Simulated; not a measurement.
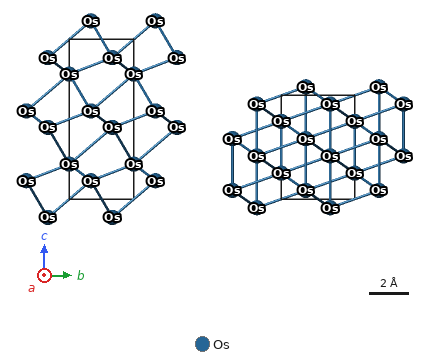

Two geometries of solid Os (built on the grey arsenic (A7)_166 type), drawn at one scale. One is the start of a relaxation, the other its converged end. A ball-and-stick model of the conventional cell (3 times the calculation's cell), seen along the a axis. Lengths and directions refer to the drawn axes.

These are results of DFT r2SCAN, scalar-relativistic, plane waves, PAW, not measurements. Settings: plane-wave cutoff 500 eV; k-point mesh 18 × 18 × 18; occupations gaussian; smearing width 0.1 eV; no spin polarisation; cell and atoms relaxed; force threshold 0.01 eV/Å; at most 80 steps.

> Which of the two is the end point?

The right one is the relaxed one. Case: grey arsenic (A7) type (R-3m, No. 166). Over 15 accepted moves (19 points after the start) the energy falls by 537 meV per atom. Largest force component: 0.17 eV/Å at the start, under 0.0001 eV/Å at the end. The pressure goes from 0.00 to 0.00 GPa. The line search rejected the trial steps at points 9, 13 of the run, counted from 0. At 2 points the geometry stayed and the basis and grid were re-selected for the new cell (energy shift of 0.9 meV per atom at most each time). The largest moves relative to the cell, 0.17 Å, are those of Os atoms. Cell: a = b 3.825 → 4.343 Å (+13.5 %), c 8.202 → 5.319 Å (−35.2 %). Volume −16.4 %. Near-neighbour distances that change, for instance: Os–Os 4.621 → 2.659 Å, Os–Os 3.581 → 2.659 Å, Os–Os 2.365 → 2.659 Å, Os–Os 2.905 → 2.659 Å. New near contacts form: Os–Os (3.58 → 2.66 Å), Os–Os (4.62 → 2.66 Å). Bond angles that change, for instance: Os–Os–Os 82.4° → 109.5°, Os–Os–Os 160.5° → 180.0°, Os–Os–Os 83.0° → 70.5°. The space group (tolerance 0.01 Å) goes from R-3m (No. 166) to Im-3m (No. 229).

Run time: the r2SCAN cell relaxation behind this (2 atoms in its input) took 14 min of wall time on one thread (processor not recorded). The program was a development build.
